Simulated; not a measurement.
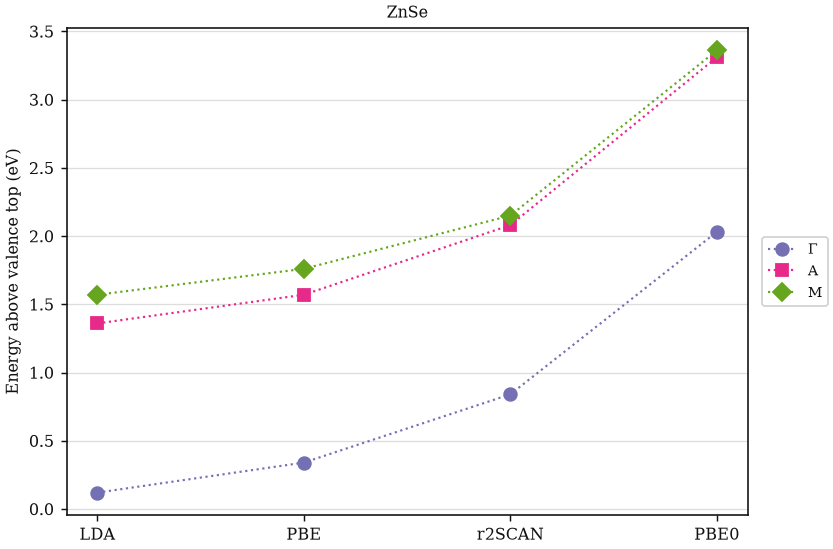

Lowest conduction level at each named k point, counted from the valence-band top at Γ, by several methods on one cell of ZnSe, space group P6_3/mmc (No. 194), 4 atoms in the cell, relaxed with r2SCAN; a = 4.151 Å, c = 6.175 Å (hexagonal axes). All runs are without spin-orbit coupling and carry no moments.

```
method  program  Γ (eV)  A (eV)  M (eV)
   LDA  unnamed    0.12    1.36    1.57
   PBE  unnamed    0.34    1.57    1.76
r2SCAN  unnamed    0.84    2.08    2.15
  PBE0  unnamed    2.03    3.31    3.36
```

What does HSE06 give? It was run as: HSE06, built-in PAW set, 6×6×4 k mesh, 420 eV cutoff, fixed occupations.

HSE06 screens off the long-range part of PBE0's exact exchange, so it lies between PBE and PBE0, here 0.65 eV under PBE0 at Γ. HSE06 gives 1.38 eV at Γ, 2.65 eV at A and 2.68 eV at M, which is +1.04 eV from PBE at Γ.

Does HSE06 shift these levels rigidly from PBE?

The shifts are +1.04 eV at Γ, +1.08 eV at A and +0.92 eV at M, and at points that aren't plotted +0.96 eV (L), +0.81 eV (K) and +0.94 eV (H): over the named points that both runs hold, a spread of 0.27 eV on a mean of 0.96 eV, so one shift describes them only roughly.

How do the methods rank at Γ?

From low to high: LDA 0.12, PBE 0.34, r2SCAN 0.84, HSE06 1.38, PBE0 2.03 eV.

Settings. LDA: built-in PAW set, 12×12×4 k mesh, 420 eV cutoff, fixed occupations. PBE: built-in PAW set, 12×12×4 k mesh, 420 eV cutoff, Fermi-Dirac smearing of 0.02 eV. r2SCAN: built-in PAW set, 12×12×4 k mesh, 500 eV cutoff, fixed occupations. PBE0: built-in PAW set, 6×6×4 k mesh, 420 eV cutoff, fixed occupations.

Spin-orbit coupling is left out, which matters for Se. The usual form of ZnSe is zincblende. LDA, r2SCAN, HSE06 and PBE0: the PAW data sets were made with another functional. LDA, GGA and most meta-GGA functionals understate gaps.

Wall times with 4 atoms in the input: LDA single point, 12 s; PBE band structure, 25 s; r2SCAN single point, 33 s; PBE0 single point, 11 min; HSE06 single point, 12 min. They ran on 2 threads of Intel Xeon at 2.5 GHz (Skylake/Cascade Lake). Launch command: `dft run input.yaml --threads 2 --pin off --max-ram 2211MiB --backend cpu --events-out ev --progress --plain --runs-dir out`. This isn't a like-for-like benchmark. The hosts were shared, and the program was a development build.
